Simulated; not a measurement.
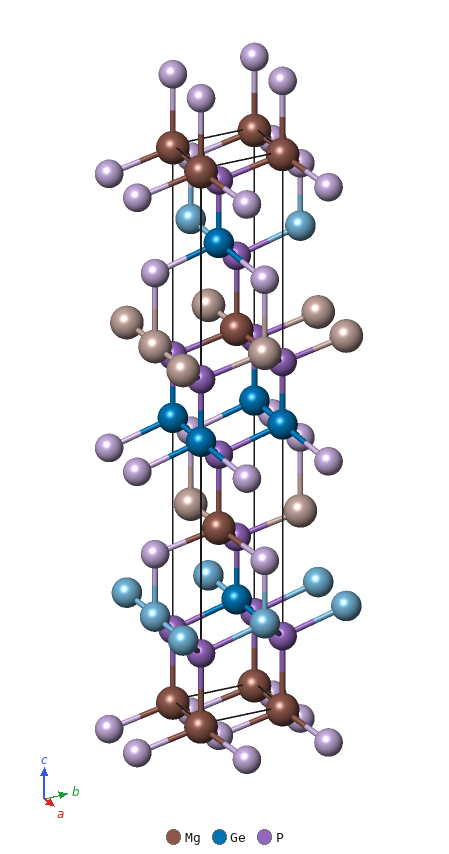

Structure drawing (ball-and-stick), viewed slightly off an axis. The conventional unit cell is outlined; an atom on or near a face, edge or corner is repeated at each equivalent position. Bonds that leave the box are completed with the atoms at their other ends, in fainter colours.

MgGeP$_{2}$, space group R3m (No. 160), a = 3.972 Å, b = 3.972 Å, c = 19.825 Å, α = 90.00°, β = 90.00°, γ = 120.00°. Source of the structure: a structure type filled with these elements by a generator (whether the compound takes this form wasn't checked). Earlier steps of the study, as a rule a relaxation of our own, may have changed the cell and positions, so they can lie some per cent off the listed ones. The program was used for an electronic-structure calculation on it.

This one geometry was computed with an electronic-structure code (DFT, plane waves, PAW) at four levels of theory: r2SCAN, PBE, PBE with spin-orbit coupling and LDA. It was relaxed beforehand with r2SCAN.

> Which level gives the highest pressure at this volume, and what does that say about its equilibrium volume?

Highest: PBE (1.5 GPa) and PBE with spin-orbit coupling (1.5 GPa), which points to the largest equilibrium volume. Lowest, with the smallest volume: LDA (-2.0 GPa). Levels within 0.5 GPa of each other can't be told apart.

> How does the band gap change with the level of theory?

All levels give a metal, though semilocal functionals underestimate gaps and can close a small one.

> Collect the results in a table.

| level | cutoff (eV) | k-mesh of the run's cell | gap (eV) | pressure (GPa) |
| --- | --- | --- | --- | --- |
| r2SCAN | 500 | 8×8×8 | metal | -0.1 |
| PBE | 420 | 8×8×8 | metal | 1.5 |
| PBE with spin-orbit coupling | 420 | 8×8×8 | metal | 1.5 |
| LDA | 420 | 8×8×8 | metal | -2.0 |

Gaps are taken on the k-mesh, the band path or extra points of each run.

Run times: 4 timed runs behind this (inputs of 4 atoms) needed 8.7 to 46 s of wall time each, on 2 threads of Arm Neoverse V1. For example: LDA single point, 8.7 s; PBE band structure, 11 s; r2SCAN single point, 21 s. Launch command: `dft run input.yaml --threads 2 --pin off --max-ram 2211MiB --backend cpu --events-out ev --progress --plain --runs-dir out`. Each time covers all that its run computed. The hosts were shared, and the program was a development build.
